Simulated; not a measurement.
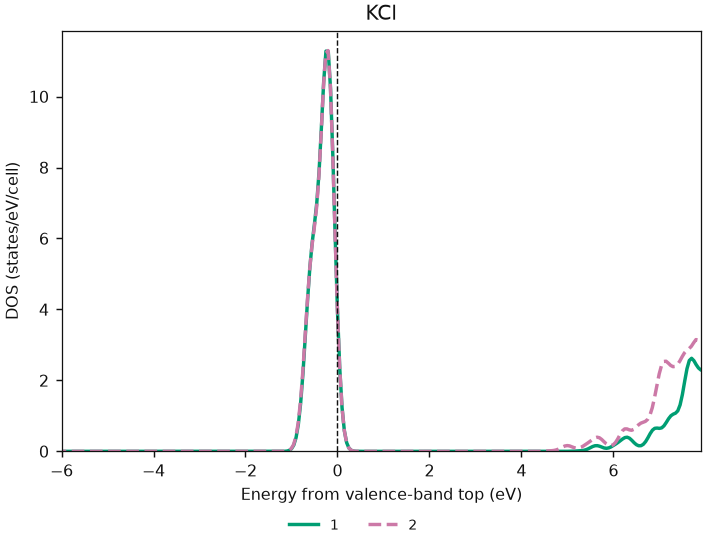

Total densities of states of KCl, space group Fm-3m, 2 atoms in the cell, rocksalt type, hydrostatic strain +6.0%, by two methods on the same cell. The curves are built from the levels of the k mesh with Gaussians 0.3 eV wide, which also blur the band edges. Each is counted from its own valence-band top.

### Which curve is which? The methods: PBE, r2SCAN.

1 is r2SCAN; 2 is PBE. r2SCAN gives a gap of 5.28 eV and PBE gives a gap of 4.64 eV.

Settings. r2SCAN: DFT, r2SCAN, plane waves, PAW, no spin polarisation, 8×8×8 k mesh, 500 eV cutoff. PBE: DFT, PBE, plane waves, PAW, no spin polarisation, 8×8×8 k mesh, 420 eV cutoff, Fermi-Dirac smearing of 0.02 eV.

Wall-clock times with 2 atoms in the input: PBE single point, 0.8 s; r2SCAN single point, 1.8 s. They ran on 4 threads (processor not recorded). This isn't a like-for-like benchmark. The program was a development build.
